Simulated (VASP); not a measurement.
# GaAs: band-structure calculation

- system: GaAs (P6₃mc, 4 atoms in the cell)
- method: DFT, PBE, plane waves, PAW (VASP 6.6.1)

The structure was built on a prototype by a generator. The geometry comes from this level: r2SCAN (a point of a series of strains). It belongs to a series of runs on one base structure; here: epitaxial_xy strain -4.0%.

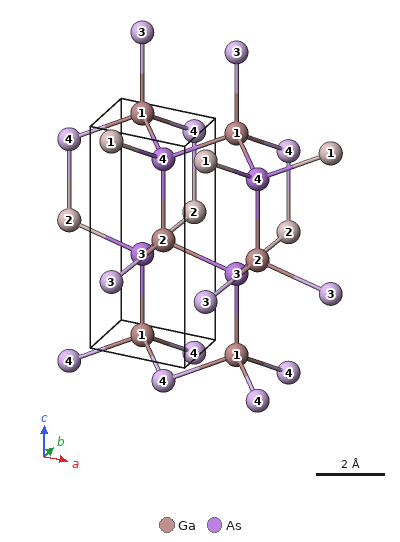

The input geometry (ball-and-stick view of the cell of the calculation, repeated 2 × 1 × 1, seen slightly off an axis; neighbours outside the cell are drawn fainter; atoms are numbered from 1 in the order of the input). Near neighbours in the crystal (not all of them lie inside the picture): Ga has 4 As at 2.39 to 2.45 Å; As has 4 Ga at 2.39 to 2.45 Å.

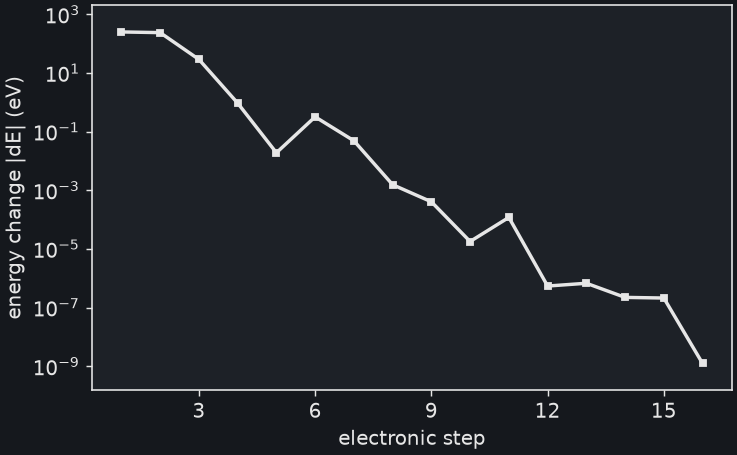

Convergence of the self-consistent field: energy change |dE| against the electronic step. It takes 16 electronic steps. The density is held fixed in the first few steps, and dE rises again when its update begins.

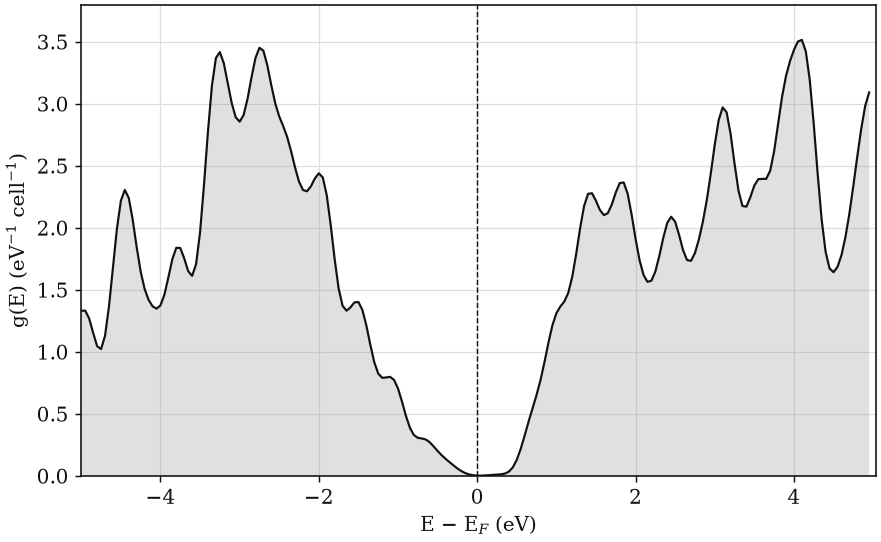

Density of states (the curve is built from the levels of the k mesh with Gaussians 0.3 eV wide, which also blur the band edges), with energies from the Fermi level. Small ripples come from the finite k-point mesh.

The input that produced these results follows, with the program's output.

## INCAR
```
ENCUT = 520.000000
SIGMA = 0.020000
EDIFF = 1.00e-07
GGA = PE
PREC = Accurate
IBRION = -1
ISIF = 2
ISMEAR = -1
NBANDS = 26
NELM = 120
NSW = 0
LASPH = .TRUE.
LCHARG = .TRUE.
LELF = .TRUE.
LWAVE = .FALSE.
LREAL = .FALSE.
```

## KPOINTS
```
KPOINTS created by Atomic Simulation Environment
0
Gamma
12 12 4
0 0 0
```

## KPOINTS_OPT
```
special points
6
Reciprocal
0.0000000000 0.0000000000 0.0000000000 1
0.5000000000 0.0000000000 0.0000000000 1
0.3333333333 0.3333333333 0.0000000000 1
0.0000000000 0.0000000000 0.5000000000 1
0.5000000000 0.0000000000 0.5000000000 1
0.3333333333 0.3333333333 0.5000000000 1
```

## POSCAR
```
Ga As
 1.0000000000000000
     3.8346167280934380    0.0000000000288674    0.0000000000000000
    -1.9173083640717192    3.3208755002912489    0.0000000000000000
     0.0000000000000000    0.0000000000000000    6.6861423822999999
 Ga  As
   2   2
Cartesian
 -0.0000000000166668  2.2139170002037885  0.0308302248563942
  1.9173083640383854  1.1069585001163280  3.3739014160063934
 -0.0000000000166668  2.2139170002037885  2.4764731685061054
  1.9173083640383854  1.1069585001163280  5.8195443596561045
```

Command:
```bash
mpirun -np 1 vasp_std
```

## OSZICAR
```
N       E                     dE             d eps       ncg     rms          rms(c)
DAV:   1     0.249900174012E+03    0.24990E+03   -0.17135E+04  2984   0.201E+03
DAV:   2     0.132898558055E+02   -0.23661E+03   -0.22725E+03  3212   0.443E+02
DAV:   3    -0.156043143790E+02   -0.28894E+02   -0.28296E+02  3670   0.124E+02
DAV:   4    -0.165398786893E+02   -0.93556E+00   -0.93266E+00  3416   0.227E+01
DAV:   5    -0.165588239103E+02   -0.18945E-01   -0.18930E-01  3658   0.313E+00    0.438E+00
DAV:   6    -0.162405637734E+02    0.31826E+00   -0.49203E-01  4220   0.105E+01    0.253E+00
DAV:   7    -0.161919527980E+02    0.48611E-01   -0.28278E-01  3638   0.303E+00    0.791E-01
DAV:   8    -0.161934961901E+02   -0.15434E-02   -0.46577E-02  3512   0.266E+00    0.208E-01
DAV:   9    -0.161938995919E+02   -0.40340E-03   -0.64460E-03  3672   0.134E+00    0.788E-02
DAV:  10    -0.161939174523E+02   -0.17860E-04   -0.80514E-04  3526   0.287E-01    0.335E-02
DAV:  11    -0.161940358342E+02   -0.11838E-03   -0.25550E-04  3664   0.995E-02    0.117E-02
DAV:  12    -0.161940352933E+02    0.54092E-06   -0.19337E-05  3416   0.437E-02    0.976E-03
DAV:  13    -0.161940359662E+02   -0.67287E-06   -0.45511E-06  3358   0.111E-02    0.201E-03
DAV:  14    -0.161940357442E+02    0.22191E-06   -0.74728E-07  2886   0.493E-03    0.748E-04
DAV:  15    -0.161940359553E+02   -0.21105E-06   -0.81754E-08  2194   0.199E-03    0.203E-04
DAV:  16    -0.161940359541E+02    0.12378E-08   -0.24224E-08  1670   0.219E-03
   1 F= -.16194036E+02 E0= -.16194036E+02  d E =-.391958E-08
       N       E                     dE             ncg
DAV:   1     0.363906509087E+04   -0.51001E+04      312
DAV:   2     0.225064363969E+04   -0.13884E+04      344
DAV:   3     0.207598103502E+04   -0.17466E+03      390
DAV:   4     0.206988908955E+04   -0.60919E+01      380
DAV:   5     0.206978550882E+04   -0.10358E+00      366
DAV:   6     0.206978131535E+04   -0.41935E-02      448
DAV:   7     0.206978126933E+04   -0.46021E-04      380
DAV:   8     0.206978126832E+04   -0.10126E-05      430
DAV:   9     0.206978126831E+04   -0.98112E-08      276
```

## Parts of OUTCAR
```
k-points           NKPTS =     57   k-points in BZ     NKDIM =     57   number of bands    NBANDS=     26

   NELECT =      36.0000    total number of electrons

   dimension x,y,z NGX =    30 NGY =   30 NGZ =   50
   dimension x,y,z NGXF=    60 NGYF=   60 NGZF=  100

  energy-cutoff  :      520.00
  volume of cell :       85.14
      direct lattice vectors                 reciprocal lattice vectors
     3.834616728  0.000000000  0.000000000     0.260782256  0.150562706  0.000000000
    -1.917308364  3.320875500  0.000000000    -0.000000000  0.301125411  0.000000000
     0.000000000  0.000000000  6.686142382     0.000000000  0.000000000  0.149563073

 k-points in reciprocal lattice and weights: KPOINTS created by Atomic Simulation Env
   0.00000000  0.00000000  0.00000000       0.002
   0.08333333 -0.00000000  0.00000000       0.010
   0.16666667 -0.00000000  0.00000000       0.010
   0.25000000  0.00000000  0.00000000       0.010
   0.33333333  0.00000000  0.00000000       0.010
   0.41666667 -0.00000000  0.00000000       0.010
   0.50000000  0.00000000  0.00000000       0.005
   0.08333333  0.08333333  0.00000000       0.010
   0.16666667  0.08333333  0.00000000       0.021
   0.25000000  0.08333333  0.00000000       0.021
   0.33333333  0.08333333  0.00000000       0.021
   0.41666667  0.08333333  0.00000000       0.021
   0.16666667  0.16666667  0.00000000       0.010
   0.25000000  0.16666667  0.00000000       0.021
   0.33333333  0.16666667  0.00000000       0.021
   0.41666667  0.16666667  0.00000000       0.010
   0.25000000  0.25000000  0.00000000       0.010
   0.33333333  0.25000000  0.00000000       0.021
   0.33333333  0.33333333  0.00000000       0.003
   0.00000000  0.00000000  0.25000000       0.003
   0.08333333 -0.00000000  0.25000000       0.021
   0.16666667 -0.00000000  0.25000000       0.021
   0.25000000  0.00000000  0.25000000       0.021
   0.33333333  0.00000000  0.25000000       0.021
   0.41666667 -0.00000000  0.25000000       0.021
   0.50000000  0.00000000  0.25000000       0.010
   0.08333333  0.08333333  0.25000000       0.021
   0.16666667  0.08333333  0.25000000       0.042
   0.25000000  0.08333333  0.25000000       0.042
   0.33333333  0.08333333  0.25000000       0.042
   0.41666667  0.08333333  0.25000000       0.042
   0.16666667  0.16666667  0.25000000       0.021
   0.25000000  0.16666667  0.25000000       0.042
   0.33333333  0.16666667  0.25000000       0.042
   0.41666667  0.16666667  0.25000000       0.021
   0.25000000  0.25000000  0.25000000       0.021
   0.33333333  0.25000000  0.25000000       0.042
   0.33333333  0.33333333  0.25000000       0.007
   0.00000000  0.00000000  0.50000000       0.002
   0.08333333 -0.00000000  0.50000000       0.010
   0.16666667 -0.00000000  0.50000000       0.010
   0.25000000  0.00000000  0.50000000       0.010
   0.33333333  0.00000000  0.50000000       0.010
   0.41666667 -0.00000000  0.50000000       0.010
   0.50000000  0.00000000  0.50000000       0.005
   0.08333333  0.08333333  0.50000000       0.010
   0.16666667  0.08333333  0.50000000       0.021
   0.25000000  0.08333333  0.50000000       0.021
   0.33333333  0.08333333  0.50000000       0.021
   0.41666667  0.08333333  0.50000000       0.021
   0.16666667  0.16666667  0.50000000       0.010
   0.25000000  0.16666667  0.50000000       0.021
   0.33333333  0.16666667  0.50000000       0.021
   0.41666667  0.16666667  0.50000000       0.010
   0.25000000  0.25000000  0.50000000       0.010
   0.33333333  0.25000000  0.50000000       0.021
   0.33333333  0.33333333  0.50000000       0.003

 E-fermi :   5.0638

 k-point     1 :       0.0000    0.0000    0.0000
  band No.  band energies     occupation
      1     -10.5060      2.00000
      2     -10.4254      2.00000
      3     -10.4219      2.00000
      4     -10.4219      2.00000
      5     -10.4076      2.00000
      6     -10.4076      2.00000
      7     -10.3371      2.00000
      8     -10.3371      2.00000
      9     -10.3256      2.00000
     10     -10.3256      2.00000
     11      -8.6639      2.00000
     12      -6.9573      2.00000
     13      -2.6121      2.00000
     14       3.5861      2.00000
     15       3.5861      2.00000
     16       4.0393      2.00000
     17       4.7868      2.00000
     18       4.7868      2.00000
     19       5.3269      0.00000
     20       6.1410      0.00000
     21       8.3001      0.00000
     22       8.3530      0.00000
     23       8.3530      0.00000
     24      10.2150      0.00000
     25      10.2150      0.00000
     26      12.2232      0.00000

 k-point     2 :       0.0833   -0.0000    0.0000
  band No.  band energies     occupation
      1     -10.5100      2.00000
      2     -10.4313      2.00000
      3     -10.4231      2.00000
      4     -10.4198      2.00000
      5     -10.4050      2.00000
      6     -10.4044      2.00000
      7     -10.3382      2.00000
      8     -10.3369      2.00000
      9     -10.3272      2.00000
     10     -10.3251      2.00000
     11      -8.5794      2.00000
     12      -6.8879      2.00000
     13      -2.5609      2.00000
     14       2.8526      2.00000
     15       3.4118      2.00000
     16       3.7438      2.00000
     17       4.0230      2.00000
     18       4.6648      2.00000
     19       5.9337      0.00000
     20       6.7528      0.00000
     21       8.1761      0.00000
     22       8.5344      0.00000
     23       8.6632      0.00000
     24      10.1512      0.00000
     25      10.5311      0.00000
     26      12.0440      0.00000

 k-point     3 :       0.1667   -0.0000    0.0000
  band No.  band energies     occupation
      1     -10.5207      2.00000
      2     -10.4550      2.00000
      3     -10.4175      2.00000
      4     -10.4146      2.00000
      5     -10.3979      2.00000
      6     -10.3960      2.00000
      7     -10.3413      2.00000
      8     -10.3359      2.00000
      9     -10.3314      2.00000
     10     -10.3235      2.00000
     11      -8.3328      2.00000
     12      -6.6882      2.00000
     13      -2.4283      2.00000
     14       1.6125      2.00000
     15       2.4170      2.00000
     16       3.0128      2.00000
     17       3.7649      2.00000
     18       4.3499      2.00000
     19       6.3822      0.00000
     20       6.9863      0.00000
     21       8.6605      0.00000
     22       8.8884      0.00000
     23       8.9322      0.00000
     24      10.6703      0.00000
     25      11.1332      0.00000
     26      11.3555      0.00000

 k-point     4 :       0.2500    0.0000    0.0000
  band No.  band energies     occupation
      1     -10.5344      2.00000
      2     -10.4841      2.00000
      3     -10.4103      2.00000
      4     -10.4085      2.00000
      5     -10.3888      2.00000
      6     -10.3852      2.00000
      7     -10.3453      2.00000
      8     -10.3366      2.00000
      9     -10.3330      2.00000
     10     -10.3211      2.00000
     11      -7.9443      2.00000
     12      -6.3889      2.00000
     13      -2.3007      2.00000
     14       0.5248      2.00000
     15       1.0862      2.00000
     16       2.5772      2.00000
     17       3.3297      2.00000
     18       3.9716      2.00000
     19       6.5451      0.00000
     20       6.8142      0.00000
     21       8.6246      0.00000
     22       9.0679      0.00000
     23       9.2163      0.00000
     24      11.2811      0.00000
     25      11.9439      0.00000
     26      12.0837      0.00000

 k-point     5 :       0.3333    0.0000    0.0000
  band No.  band energies     occupation
      1     -10.5472      2.00000
      2     -10.5107      2.00000
      3     -10.4040      2.00000
      4     -10.4038      2.00000
      5     -10.3805      2.00000
      6     -10.3751      2.00000
      7     -10.3494      2.00000
      8     -10.3410      2.00000
      9     -10.3282      2.00000
     10     -10.3180      2.00000
     11      -7.4513      2.00000
     12      -6.0674      2.00000
     13      -2.3559      2.00000
     14      -0.2346      2.00000
     15       0.0603      2.00000
     16       2.2158      2.00000
     17       2.7380      2.00000
     18       3.6426      2.00000
     19       6.3633      0.00000
     20       6.9336      0.00000
     21       8.3489      0.00000
     22       8.9797      0.00000
     23       9.2618      0.00000
     24      11.4858      0.00000
     25      12.1431      0.00000
     26      13.1026      0.00000

 [... the levels of 51 k-points are left out ...]

 k-point    57 :       0.3333    0.3333    0.5000
  band No.  band energies     occupation
      1     -10.5448      2.00000
      2     -10.5448      2.00000
      3     -10.3920      2.00000
      4     -10.3920      2.00000
      5     -10.3802      2.00000
      6     -10.3802      2.00000
      7     -10.3342      2.00000
      8     -10.3342      2.00000
      9     -10.3334      2.00000
     10     -10.3334      2.00000
     11      -5.9741      2.00000
     12      -5.9741      2.00000
     13      -2.3632      2.00000
     14      -2.3632      2.00000
     15       0.4199      2.00000
     16       0.4199      2.00000
     17       2.4702      2.00000
     18       2.4702      2.00000
     19       6.4253      0.00000
     20       6.4253      0.00000
     21       8.9053      0.00000
     22       8.9053      0.00000
     23      11.6272      0.00000
     24      11.6272      0.00000
     25      12.9952      0.00000
     26      13.0517      0.00000

  Total        5.9076346      5.9076346      1.8115656     -0.0000000     -0.0000000     -0.0000000
  in kB      111.1665256    111.1665256     34.0890164     -0.0000000     -0.0000000     -0.0000000
  external PRESSURE =      85.4740226 kB  Pullay stress =       0.0000000 kB

 POSITION                                       TOTAL-FORCE (eV/Angst)
 -----------------------------------------------------------------------------------
     -0.00000      2.21392      0.03083        -0.000000     -0.000000      0.058803
      1.91731      1.10696      3.37390        -0.000000     -0.000000      0.058803
     -0.00000      2.21392      2.47647         0.000000      0.000000     -0.058803
      1.91731      1.10696      5.81954         0.000000     -0.000000     -0.058803
 -----------------------------------------------------------------------------------
    total drift:                               -0.000000     -0.000001     -0.000186

  FREE ENERGIE OF THE ION-ELECTRON SYSTEM (eV)
  ---------------------------------------------------
  free  energy   TOTEN  =       -16.1940359541 eV

  energy  without entropy=      -16.1940359501  energy(sigma->0) =      -16.19403595
```

## Results in brief

```csv
quantity,value
outcome,converged
space group (tolerance 0.01 Å),P6₃mc (186)
electrons treated,36
free energy,−16.1940 eV
Fermi energy,5.064 eV
band gap,0.54 eV
pressure,8.55 GPa
largest force (length of the vector),0.059 eV/Å
hardware,"1 CPU thread, shared host"
wall time,2.2 min
peak memory,0.31 GiB
```

Hardware used: one MPI rank of Intel Xeon Platinum 8488C. The machine was shared with other jobs.
